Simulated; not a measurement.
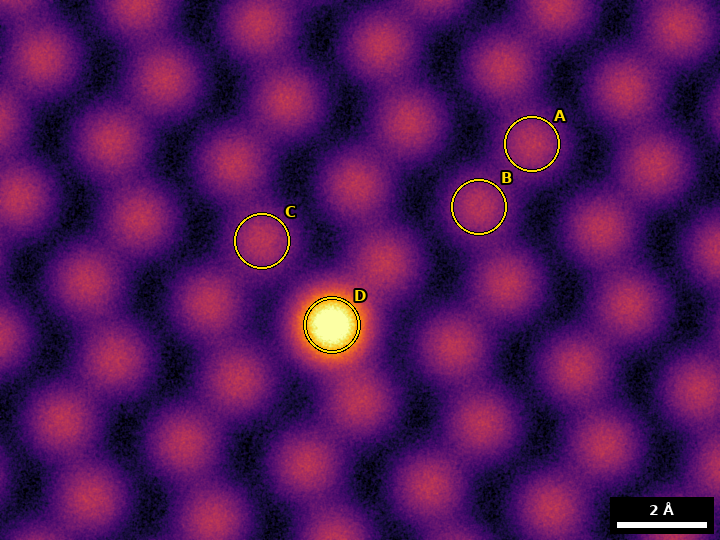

HAADF-like image of P (P6_3/mmc, No. 194) along [100]. Simulation: incoherent imaging, intensity Z^1.8 per atom, probe width 1.26 Å, thin sample. The probe carries 15 % of its weight in a tail 2.5 times as wide. The display is stretched by a gamma of 0.65; percentages refer to the linear signal. Shot noise was added.

The sample is 3 repeats (9.7 Å) thick. One point defect was put into the perfect crystal, without relaxing the atoms around it. Brightness is counted from the darkest point of the image. Host structure: the geometry given to an electronic-structure calculation, possibly off equilibrium; the starting structure was generated, so it need not be a known form of this composition.

> Which ringed column holds the defect, and does it scatter more or less than its equals?

D; it scatters more. The column holds 3 atoms (P) through the sample, and one P atom is replaced by Sb, so its peak rises to about 400 % of that of its equals.

The run behind this (2 atoms in its input) took 1.5 s of wall time on 2 threads of Intel Xeon 6975P-C (Granite Rapids). The host was shared with other jobs. The program was a development build.
